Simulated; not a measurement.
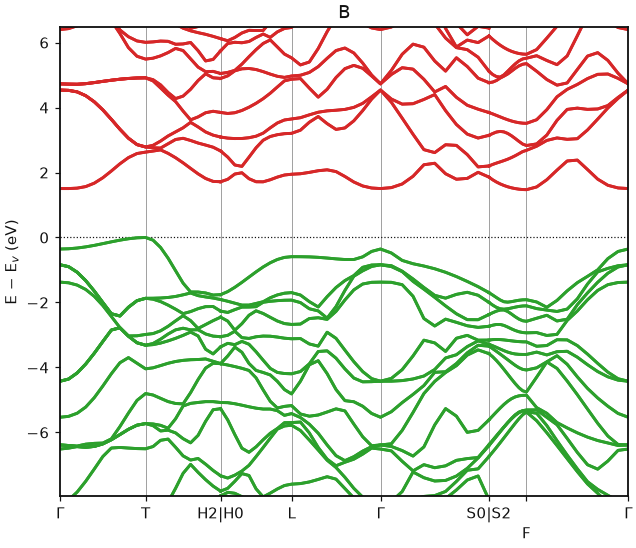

Band structure. Energies are counted from the top of the valence band.

**What lattice type does the k path imply?**

A rhombohedral lattice: the path Γ–T–H2|H0–L–Γ–S0|S2–F–Γ runs through the special points of its Brillouin zone.

System: B, space group R-3m, 12 atoms in the cell, alpha type.

Space group R-3m:H (No. 166). a = 4.899 Å, b = 4.899 Å, c = 12.547 Å, α = 90.00°, β = 90.00°, γ = 120.00°
```json
{"atom": "B", "site": "18h", "symmetry": ".m", "x": "0.1187", "y": "0.8813", "z": "0.8915"}
{"atom": "B", "site": "18h", "symmetry": ".m", "x": "0.5301", "y": "0.4699", "z": "0.6909"}
```

DFT PBE, spin-orbit coupling, plane waves, PAW, 6×6×6 k mesh, 420 eV cutoff.

**Read off the fundamental gap and say whether it is direct.**

The bands leave a gap. The gap along this path is 1.47 eV and indirect, from the valence-band top at T to the conduction-band bottom at F; the smallest direct gap is 1.84 eV, between Γ and T.

**How much do the top valence band and the lowest conduction band disperse along the path?**

The top valence band spans 2.1 eV and the lowest conduction band 1.2 eV.

**What are the direct gaps at F, Γ and L?**

The direct gaps are 3.39 eV at F, 1.86 eV at Γ and 2.54 eV at L.

A run of the calculation behind this (12 atoms in its input, 2 SCF iterations) took 38 s on 8 threads (processor not recorded). The program was a development build.
